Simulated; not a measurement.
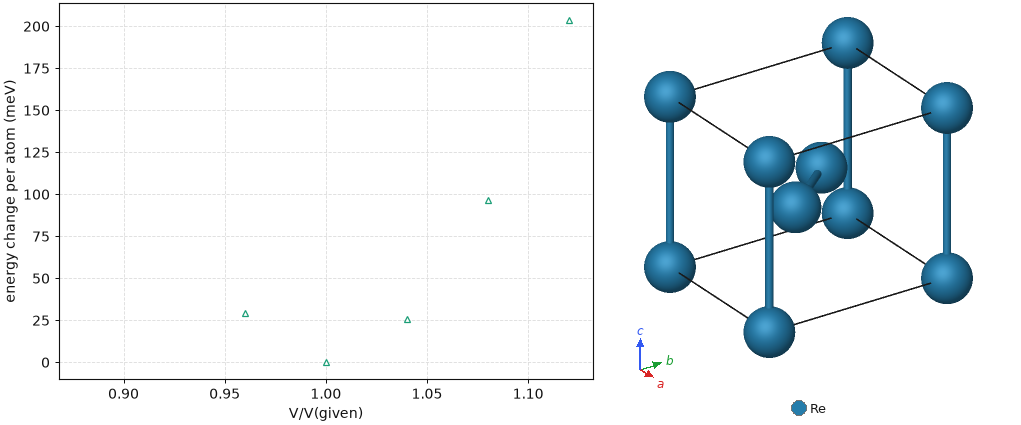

The picture above shows the energy change per atom against V/V(given) for Re, space group P6/mmm (No. 191). The conventional cell is drawn beside the plot.

Cell as given: a = 4.355 Å, b = 4.355 Å, c = 2.727 Å, α = 90.00°, β = 90.00°, γ = 120.00°; 3 atoms.

Method: plane-wave DFT, scalar-relativistic PAW made under PBE with cores redone for the functional, no dispersion; the given relaxed cell is scaled uniformly, energy at zero smearing counts from the unscaled cell, pressure at the given Fermi-Dirac smearing is positive in compression. Level: r2SCAN, no spin polarisation.

- wave cutoff: 500 eV
- smearing width: 0.1 eV
- k mesh: 10×10×13

V(given) is 14.93 Å³/atom.

The points at V/V(given) 0.88 and 0.92 are left out of the plot. What values does the calculation give there?

```csv
V/V(given),energy change per atom (meV)
0.88,310
0.92,127
```

Run times: 7 timed runs behind this (r2SCAN equation of state; inputs of 3 atoms) needed 16 to 29 s of wall time each (median 21 s), on one thread of Intel Xeon Platinum 8259CL (Skylake/Cascade Lake). The hosts were shared, so the times are rough. The program was a development build.
